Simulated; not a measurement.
**Single-point calculation, with input and output: Cu2Se (part 1 of 2)**

The run: single-point calculation of Cu2Se (R-3m, 3 atoms in the cell). Method and program: DFT, HSE06, plane waves, PAW, no spin polarisation (unnamed code).

The structure was built on a prototype by a generator. The geometry comes from this level: r2SCAN (a point of a series of strains). It belongs to a series of runs on one base structure; here: shear_111 strain +3.0%.

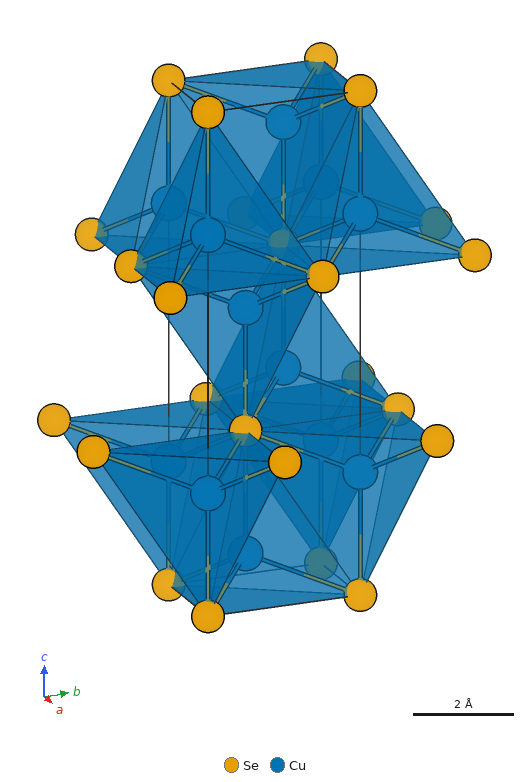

The structure (polyhedral view of the cell 3 times as large as that of the calculation, set on its symmetry axes, seen slightly off an axis; polyhedra are completed across the faces of the cell).

The input
```yaml
crystal:
  lattice:
    - [0.0577496974, 2.9452345676, 2.9452345676]
    - [2.9452345676, 0.0577496974, 2.9452345676]
    - [2.9452345676, 2.9452345676, 0.0577496974]
  atoms:
    - { symbol: Se, position: [0.0, 0.0, 0.0] }
    - { symbol: Cu, position: [0.2436744419, 0.2436744419, 0.2436744419] }
    - { symbol: Cu, position: [0.7563255581, 0.7563255581, 0.7563255581] }
kpoints:
  mp_grid: { grid: [6, 6, 6] }
  band_path:
    path:
      - [0.0, 0.0, 0.0]
      - [0.5, 0.0, 0.5]
      - [0.625, 0.25, 0.625]
      - [0.375, 0.375, 0.75]
      - [0.5, 0.5, 0.5]
      - [0.5, 0.25, 0.75]
      - [0.0, 0.0, 0.5]
    npoints: 1
hamiltonian:
  xc: hse06
scf:
  occupations: { method: fermi_dirac, width: 0.02 }
  n_extra_bands: 4
output:
  forces: true
  stress: true
  eigenvalues: true
  write_density: true
  write_potential: true
  elf: true
  volumetric_format: npy
```

Command:
```bash
dft run input.yaml --threads 4 --pin off --max-ram 4608MiB --backend cpu --events-out ev --progress --plain --runs-dir out
```

What the program printed
```
Warning: output.stress: scf.convergence.dr2_threshold = 1e-7 eV (the SCF's general default) is looser than the 3e-10 eV advised for a printed stress (1e-10 eV for each atom of the cell: 3). What an SCF threshold leaves in a stress goes as its square root, and in the free energy as the threshold itself, and one threshold admits the most on a small cell: of the crystals measured, under no hybrid functional and no lock of the moments, on runs that ended without the residual-converged pass, on stresses that held no estimate of that error, the worst erred by over 100 MPa in a component at 1e-7 eV an atom and by under 5 at 1e-10. Set scf.convergence.dr2_threshold to 3e-10 eV or tighter. The threshold is an SCF's pass mark: one that does not reach it within its budget of iterations ends unconverged, or closes short of it on a stop that the run arms, and scf.convergence.dr2_threshold's page says what that costs each kind of run
Warning: output.stress: scf.exx.energy_threshold = 1e-6 eV is looser than the 3e-8 eV advised for a stress under a hybrid functional (1e-8 eV for each atom of the cell: 3). Every SCF of the exchange loop can meet its threshold on dr2 while the loop round them stops early: no threshold on dr2 bounds what that leaves in the stress. Set scf.exx.energy_threshold to 3e-8 eV or tighter. The threshold is the loop's pass mark: a loop that does not reach it within its budget of cycles ends unconverged, and scf.exx.energy_threshold's page has the law
scf.n_extra_bands = 4 over 27 filled bands (N_el = 54.0): the run solves 31 bands
Engine: dft, aarch64-unknown-linux-gnu
Pseudopotentials: kind: paw
Pseudopotential: Se, paw, valence charge 16, recommended cutoff 420 eV (normal), Se.paw
Pseudopotential: Cu, paw, valence charge 19, recommended cutoff 420 eV (normal), Cu.paw
Functional definition: HSE06
  parameter a = 0.25
  parameter omega = 0.11/bohr
  exchange = pbe_x - a*pbe_x_sr(omega) + a*exact_x_sr(omega)
  correlation = pbe_c
Crystal: 3 atoms, lattice volume = 49.594 Å³
Basis set: ecut = 420 eV, 947 PW (Γ), exchange–correlation on 60×60×60 points (8 copies of the dense FFT grid, shifted against one another)
Bands: 31, of which v1, the nominal top of the filled ones, is band 27 counted from 1 (26 counted from 0)
Symmetry: 12 space group operations
Space group: R-3m (ITA 166), of the structure as read, at distance tolerance 3.7e-5 Å
k-points: 32 of 216
Non-local potential: Se, projectors of the file, l = 0: 2, l = 1: 2, l = 2: 3, l = 3: 1
Non-local potential: Cu, projectors of the file, l = 0: 3, l = 1: 2, l = 2: 3, l = 3: 1
PAW form: soft (Blöchl's): semilocal exchange-correlation on the pseudo side does not see the compensation charge
PAW frozen core: Se, regenerated for the run's functional, and the local potential with it (the file was generated under x = pbe(κ = 0.804, μ = 0.2195149727645171), c = pbe(β = 0.06672455060314922))
PAW frozen core: Cu, regenerated for the run's functional, and the local potential with it (the file was generated under x = pbe(κ = 0.804, μ = 0.2195149727645171), c = pbe(β = 0.06672455060314922))
PAW one-centre angular grid: Se, 590 points (default); XC on 64 Gauss nodes
PAW one-centre angular grid: Cu, 590 points (default); XC on 64 Gauss nodes
Initial density: superposition of atomic densities (neutral atoms: chi_scale 0, normalization atom), corrected by the library's trained network
Initial wavefunctions: pseudopotential atomic-orbital guess
Functional: x = pbe(κ = 0.804, μ = 0.2195149727645171), c = pbe(β = 0.06672455060314922), warm-up for x = pbe(κ = 0.804, μ = 0.2195149727645171) + 0.25 (exact − pbe) at short range (hse, ω = 0.20786987370883472 Å⁻¹), c = pbe(β = 0.06672455060314922); HSE06 as pw.x's `hse` composes it (authors' and Libxc's form: `xc: wpbeh`)
SCF iter   1: F=—  HF=-18719.328820 eV  |F-HF|=—  |Δ(HF+E_count)|=         —  Δρ=1.38e-3  dr2=1.12e-3  ethr=1.77e-3  ⟨swp⟩=6.2  Hψ=4078  notcnv=0
preconditioner: auto → none  [insulator: Δε(μ)=0.175 eV  Ē_g=7.860 eV  σ=0.020 eV  W_gap=0.56  n_scr=14 (ndim 8)  ℏωp=27.9 eV  f_vac=0.083  D(μ)=0.62/eV (n_scr^D=0)]
SCF iter   2: F=—  HF=-18719.328922 eV  |F-HF|=—  |Δ(HF+E_count)|=   1.01e-4  Δρ=1.18e-3  dr2=4.31e-4  ethr=2.07e-6  ⟨swp⟩=4.2  Hψ=2973  notcnv=0  defer=3
SCF iter   3: F=—  HF=-18719.328979 eV  |F-HF|=—  |Δ(HF+E_count)|=   5.69e-5  Δρ=1.16e-3  dr2=4.01e-4  ethr=7.98e-7  ⟨swp⟩=4.0  Hψ=2825  notcnv=0
iter 4 solved again at ethr=3.73e-8 eV; its pass at ethr=7.42e-7 eV (dr2=2.01e-5 eV) is discarded
SCF iter   4: F=—  HF=-18719.328922 eV  |F-HF|=—  |Δ(HF+E_count)|=   5.70e-5  Δρ=2.62e-4  dr2=1.91e-5  ethr=3.73e-8  ⟨swp⟩=3.1  Hψ=4113  notcnv=0
SCF iter   5: F=—  HF=-18719.328944 eV  |F-HF|=—  |Δ(HF+E_count)|=   2.27e-5  Δρ=4.73e-5  dr2=7.63e-7  ethr=3.54e-8  ⟨swp⟩=3.1  Hψ=2146  notcnv=0
SCF iter   6: F=—  HF=-18719.328946 eV  |F-HF|=—  |Δ(HF+E_count)|=   2.02e-6  Δρ=9.60e-6  dr2=3.02e-8  ethr=1.41e-9  ⟨swp⟩=3.8  Hψ=2420  notcnv=0
SCF iter   7: F=-18719.328946 eV  HF=-18719.328946 eV  |F-HF|=1.07e-9  |Δ(HF+E_count)|=   6.96e-8  Δρ=1.28e-6  dr2=5.72e-10  ethr=5.59e-11  ⟨swp⟩=4.0  Hψ=2766  notcnv=0
SCF 1 converged in 7 iterations: F = -18719.328946 eV  dr2 = 5.72e-10
  greatest PAW one-centre occupation: 1.000 electrons in one spin orbital (limit 2), on the Cu atom at site 2 (counted from 0), in its partial waves of l = 0
Initial density: handed on by an earlier stage of this run
Initial wavefunctions: those handed on with the density
Functional: x = pbe(κ = 0.804, μ = 0.2195149727645171) + 0.25 (exact − pbe) at short range (hse, ω = 0.20786987370883472 Å⁻¹), c = pbe(β = 0.06672455060314922); HSE06 as pw.x's `hse` composes it (authors' and Libxc's form: `xc: wpbeh`)
Exchange kernel: α = 0.2500, screened, ω = 0.2079 Å⁻¹, Wigner–Seitz truncation, v(0) = 1046.7418 eV·Å³, q-mesh 6×6×6, nearest image of the exchange supercell L = 24.50 Å, pair-density grid 18×18×18, without the augmentation charges, whose exchange is taken in its separable form by FFT convolution over the k-point mesh (sized by the pseudopotential files, 24×24×24 at the most), smooth part of the exact exchange by density-matrix convolution
Frozen-core exchange: fock
iter 1 solved again at ethr=1.47e-3 eV; its pass at ethr=1.00e-1 eV (dr2=7.95e-1 eV) is discarded
SCF iter   1: F=—  HF=-18719.593491 eV  |F-HF|=—  |Δ(HF+E_count)|=         —  Δρ=5.22e-2  dr2=8.99e-1  ethr=1.47e-3  ⟨swp⟩=2.6  Hψ=3988  notcnv=0
preconditioner: auto → none  [insulator: Δε(μ)=0.049 eV  Ē_g=10.210 eV  σ=0.020 eV  W_gap=0.52  n_scr=14 (ndim 8)  ℏωp=27.9 eV  f_vac=0.080  D(μ)=0.23/eV (n_scr^D=0)]
SCF iter   2: F=—  HF=-18719.588209 eV  |F-HF|=—  |Δ(HF+E_count)|=   5.28e-3  Δρ=4.19e-2  dr2=5.87e-1  ethr=1.47e-3  ⟨swp⟩=4.0  Hψ=3047  notcnv=0
SCF iter   3: F=—  HF=-18719.398646 eV  |F-HF|=—  |Δ(HF+E_count)|=   1.90e-1  Δρ=9.27e-3  dr2=3.27e-2  ethr=9.35e-4  ⟨swp⟩=4.0  Hψ=2635  notcnv=0
SCF iter   4: F=—  HF=-18719.394220 eV  |F-HF|=—  |Δ(HF+E_count)|=   4.43e-3  Δρ=1.04e-3  dr2=5.34e-3  ethr=5.00e-5  ⟨swp⟩=3.0  Hψ=2279  notcnv=0
SCF iter   5: F=—  HF=-18719.428256 eV  |F-HF|=—  |Δ(HF+E_count)|=   3.40e-2  Δρ=4.07e-3  dr2=5.09e-3  ethr=1.08e-6  ⟨swp⟩=4.5  Hψ=3365  notcnv=0
SCF iter   6: F=—  HF=-18719.427131 eV  |F-HF|=—  |Δ(HF+E_count)|=   1.12e-3  Δρ=4.86e-4  dr2=2.17e-4  ethr=1.08e-6  ⟨swp⟩=4.0  Hψ=3221  notcnv=0
SCF iter   7: F=—  HF=-18719.427763 eV  |F-HF|=—  |Δ(HF+E_count)|=   6.32e-4  Δρ=8.54e-4  dr2=2.26e-4  ethr=2.22e-7  ⟨swp⟩=4.1  Hψ=2756  notcnv=0
SCF iter   8: F=-18719.427702 eV  HF=-18719.427705 eV  |F-HF|=2.75e-6  |Δ(HF+E_count)|=   5.83e-5  Δρ=1.08e-4  dr2=6.62e-6  ethr=2.22e-7  ⟨swp⟩=3.6  Hψ=2486  notcnv=0
SCF 2 stopped early in 8 iterations: F = -18719.427702 eV  dr2 = 6.62e-6
  Residual-converged pass: ⟨swp⟩=4.0  Hψ=3168  notcnv=0  max |occ|·‖R‖ = 6.5e-6 eV (tolerance 6.7e-6 eV)  dr2=6.46e-6  dr2_onsite=7.87e-7  max |Δocc| = 2.5e-8
  greatest PAW one-centre occupation: 1.000 electrons in one spin orbital (limit 2), on the Cu atom at site 2 (counted from 0), in its partial waves of l = 1
hybrid outer 1: dexx = +3.817e-2 eV, tail = 3.02e-4 eV
Exchange kernel: α = 0.2500, screened, ω = 0.2079 Å⁻¹, Wigner–Seitz truncation, v(0) = 1046.7418 eV·Å³, q-mesh 6×6×6, nearest image of the exchange supercell L = 24.50 Å, pair-density grid 18×18×18, without the augmentation charges, whose exchange is taken in its separable form by FFT convolution over the k-point mesh (sized by the pseudopotential files, 24×24×24 at the most), smooth part of the exact exchange by density-matrix convolution
Frozen-core exchange: fock
SCF iter   1: F=—  HF=-18719.427744 eV  |F-HF|=—  |Δ(HF+E_count)|=         —  Δρ=5.97e-5  dr2=5.42e-7  ethr=2.79e-6  ⟨swp⟩=3.4  Hψ=2086  notcnv=0
preconditioner: auto → none  [insulator: Δε(μ)=1.143 eV  Ē_g=9.787 eV  σ=0.020 eV  W_gap=0.57  n_scr=14 (ndim 8)  ℏωp=27.9 eV  f_vac=0.090  D(μ)=0.28/eV (n_scr^D=0)]
SCF iter   2: F=—  HF=-18719.427750 eV  |F-HF|=—  |Δ(HF+E_count)|=   5.49e-6  Δρ=3.39e-5  dr2=2.15e-7  ethr=6.52e-10  ⟨swp⟩=4.6  Hψ=3820  notcnv=0
SCF iter   3: F=—  HF=-18719.427750 eV  |F-HF|=—  |Δ(HF+E_count)|=   1.01e-8  Δρ=1.64e-5  dr2=4.54e-8  ethr=2.99e-10  ⟨swp⟩=3.0  Hψ=1963  notcnv=0
SCF iter   4: F=—  HF=-18719.427750 eV  |F-HF|=—  |Δ(HF+E_count)|=   1.94e-7  Δρ=2.08e-6  dr2=2.50e-9  ethr=5.00e-11  ⟨swp⟩=4.0  Hψ=3120  notcnv=0
SCF iter   5: F=—  HF=-18719.427750 eV  |F-HF|=—  |Δ(HF+E_count)|=   1.17e-9  Δρ=7.03e-7  dr2=2.82e-10  ethr=3.40e-12  ⟨swp⟩=3.0  Hψ=2476  notcnv=0
SCF iter   6: F=-18719.427750 eV  HF=-18719.427750 eV  |F-HF|=4.00e-11  |Δ(HF+E_count)|=   1.86e-9  Δρ=3.13e-7  dr2=5.68e-11  ethr=1.76e-12 (applied; sched 1.00e-12)  ⟨swp⟩=3.3  Hψ=2343  notcnv=0
SCF 3 converged in 6 iterations: F = -18719.427750 eV  dr2 = 5.68e-11
  Residual-converged pass: ⟨swp⟩=3.0  Hψ=2502  notcnv=0  max |occ|·‖R‖ = 2.5e-7 eV (tolerance 2.7e-7 eV)  dr2=5.71e-11  dr2_onsite=3.76e-11  max |Δocc| = 1.6e-12
hybrid outer 2: dexx = +1.682e-6 eV, tail = 1.29e-7 eV, Δε = 5.70e-3 eV (about 2.09e-4 eV left of the loop's levels), ΔF = 2.00e-3 eV/Å (tail 1.06e-3)
Exchange kernel: α = 0.2500, screened, ω = 0.2079 Å⁻¹, Wigner–Seitz truncation, v(0) = 1046.7418 eV·Å³, q-mesh 6×6×6, nearest image of the exchange supercell L = 24.50 Å, pair-density grid 18×18×18, without the augmentation charges, whose exchange is taken in its separable form by FFT convolution over the k-point mesh (sized by the pseudopotential files, 24×24×24 at the most), smooth part of the exact exchange by density-matrix convolution
Frozen-core exchange: fock
SCF iter   1: F=—  HF=-18719.427750 eV  |F-HF|=—  |Δ(HF+E_count)|=         —  Δρ=6.73e-6  dr2=1.45e-8  ethr=1.20e-9  ⟨swp⟩=4.5  Hψ=2176  notcnv=0
SCF iter   2: F=—  HF=-18719.427750 eV  |F-HF|=—  |Δ(HF+E_count)|=   2.60e-9  Δρ=8.85e-7  dr2=5.07e-10  ethr=2.57e-11  ⟨swp⟩=3.9  Hψ=2335  notcnv=0
SCF iter   3: F=-18719.427750 eV  HF=-18719.427750 eV  |F-HF|=3.53e-10  |Δ(HF+E_count)|=   2.60e-9  Δρ=5.67e-7  dr2=1.05e-10  ethr=2.18e-12 (applied; sched 1.00e-12)  ⟨swp⟩=4.0  Hψ=2880  notcnv=0
SCF 4 converged in 3 iterations: F = -18719.427750 eV  dr2 = 1.05e-10
  Residual-converged pass: ⟨swp⟩=3.1  Hψ=2131  notcnv=0  max |occ|·‖R‖ = 2.6e-7 eV (tolerance 2.7e-7 eV)  dr2=1.04e-10  dr2_onsite=4.06e-10  max |Δocc| = 3.0e-13
```

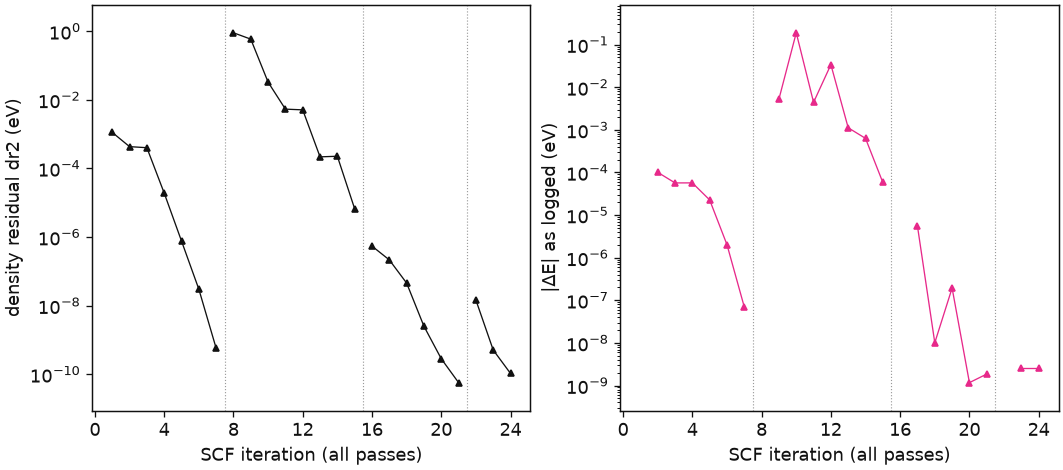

Convergence of the self-consistent field: density residual dr2 and size of the energy change against the SCF iteration. The run starts with a semilocal functional; after that each stretch between dotted lines is one SCF of the hybrid functional between two exact rebuilds of the exchange operator by the outer loop. Early passes are stopped at a loose threshold. The passes take 7, 8, 6 and 3 iterations.

```
hybrid outer 3: dexx = +3.022e-9 eV, tail = 1.08e-9 eV, Δε = 2.62e-4 eV (about 4.09e-5 eV left of the loop's levels), ΔF = 2.48e-5 eV/Å (tail 9.82e-5)
NSCF: frozen V_eff on 7 k-points
hybrid SCF converged: 3 outer / 17 inner (+7 warm-up), last move |dexx| = 3.02e-9 eV, tail = 1.08e-9 eV
Stability not checked: this state was not tested for a lower state beside it, because the functional holds exact exchange (a hybrid, or Hartree-Fock), whose exchange loop this test does not read (fock_operator; see scf.lower_state_search)
Free energy (F): -18719.427750 eV
Frozen-core exchange: fock
Harris-Foulkes:  -18719.427750 eV  (|F-HF|=3.53e-10)
Internal energy: -18719.427418 eV  (E = F + TS)
E sigma→0 (E₀):  -18719.427584 eV
Entropy (-TS):   -0.000332 eV (-0.111 meV/atom)
Fermi energy:    12.050754 eV
```

Run time: the HSE06 single point behind this (3 atoms in its input) needed 66 s of wall time on 4 threads of Arm Neoverse V2, with a peak memory of 1.9 GiB. The host was shared, so the time is rough. The unnamed code was a development build.
